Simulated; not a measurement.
System: BeH₂, space group I-43m (No. 217) (cell built by us, not taken from a database).

Input of the run:
```
crystal:
  lattice:
    - [-3.5761293868, 3.5761293868, 3.5761293868]
    - [3.5761293868, -3.5761293868, 3.5761293868]
    - [3.5761293868, 3.5761293868, -3.5761293868]
  atoms:
    - { symbol: Be, position: [0.25, 0.75, 0.5] }
    - { symbol: Be, position: [0.5, 0.75, 0.25] }
    - { symbol: Be, position: [0.25, 0.5, 0.75] }
    - { symbol: Be, position: [0.75, 0.25, 0.5] }
    - { symbol: Be, position: [0.5, 0.25, 0.75] }
    - { symbol: Be, position: [0.75, 0.5, 0.25] }
    - { symbol: H, position: [0.2658204668, 0.7104959477, 0.2658204668] }
    - { symbol: H, position: [0.2895040523, 0.5553245191, 0.5553245191] }
    - { symbol: H, position: [0.4446754809, 0.0, 0.7341795332] }
    - { symbol: H, position: [0.0, 0.7341795332, 0.4446754809] }
    - { symbol: H, position: [0.4446754809, 0.7341795332, 0.0] }
    - { symbol: H, position: [0.7341795332, 0.0, 0.4446754809] }
    - { symbol: H, position: [0.5553245191, 0.5553245191, 0.2895040523] }
    - { symbol: H, position: [0.0, 0.4446754809, 0.7341795332] }
    - { symbol: H, position: [0.2658204668, 0.2658204668, 0.7104959477] }
    - { symbol: H, position: [0.5553245191, 0.2895040523, 0.5553245191] }
    - { symbol: H, position: [0.7104959477, 0.2658204668, 0.2658204668] }
    - { symbol: H, position: [0.7341795332, 0.4446754809, 0.0] }
basis:
  ecutwfc: 420
kpoints:
  mp_grid: { grid: [6, 6, 6] }
hamiltonian:
  xc: pbe
scf:
  occupations: { method: fixed }
output:
  forces: true
  stress: true
  eigenvalues: true
  polarization: {}
elastic:
  mode: relaxed_ion
  stencil: two_point
```

Launched with:
```bash
dft run input.yaml --threads 1 --pin off --max-ram 2560MiB --backend cpu --events-out ev --progress --plain --runs-dir out
```

Computed with an electronic-structure code: proper piezoelectric stress tensor of an insulator from Berry phases at small strains, Voigt columns xx yy zz yz xz xy, Cartesian axes of the cell vectors; plane waves with PAW datasets, Γ-centred k mesh. Level: PBE, no spin polarisation.

```
         setting    value
     wave cutoff   420 eV
          k mesh    6×6×6
     occupations    fixed
        pressure    0 GPa
            ions  relaxed
strain amplitude    0.002
```

Predict the piezoelectric tensor e in Voigt notation.

The largest components, equal in size at 0.029 C/m², are e14, e25 and e36. Three components exceed 1 % of the largest: e14 = 0.029, e25 = 0.029, e36 = 0.029 C/m².

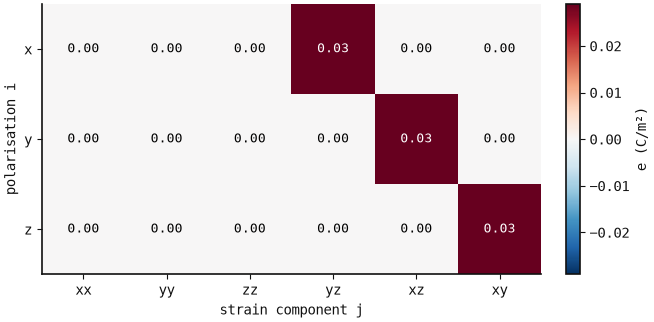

Run time: the PBE elastic-constant run behind this (18 atoms in its input) took 6.6 min of wall time on one thread of Arm Neoverse V1, with a peak memory of 0.56 GiB. The host was shared, and the program was a development build.
